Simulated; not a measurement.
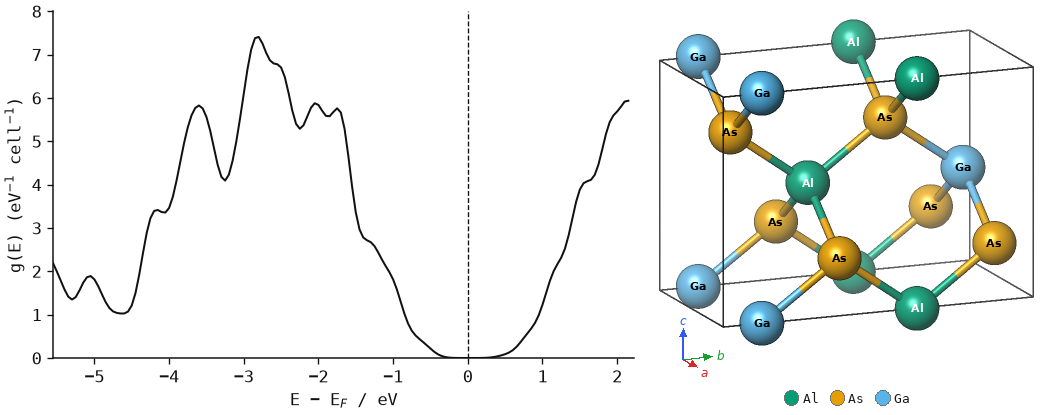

Density of states, beside the structure. Energies are counted from the Fermi level. The curve is built from the levels of the k mesh with Gaussians 0.3 eV wide, which also blur the band edges.

System: AlGaAs$_{2}$, space group Pmn2_1 (No. 31), 8 atoms in the cell; a = 4.01 Å, b = 8.02 Å, c = 5.67 Å, α = 90.00°, β = 90.00°, γ = 90.00°.

Computed with an electronic-structure code: DFT, PBE with spin-orbit coupling, plane waves, PAW, 6×4×4 k mesh, 420 eV cutoff, Fermi-Dirac smearing of 0.02 eV.

> Metal or insulator, going by the density of states?

There is a gap; over the k points computed it is 1.09 eV (direct among those points).

> Where is the tallest peak of the filled states in the window?

Within the window shown, the tallest peak of the filled states lies 2.2 eV under the valence-band top, at about 7.4 states per eV and cell.

The run behind this (8 atoms in its input) took 53 s of wall time on 4 threads of AMD EPYC 7B13 (Zen 3). The host was shared, and the program was a development build.
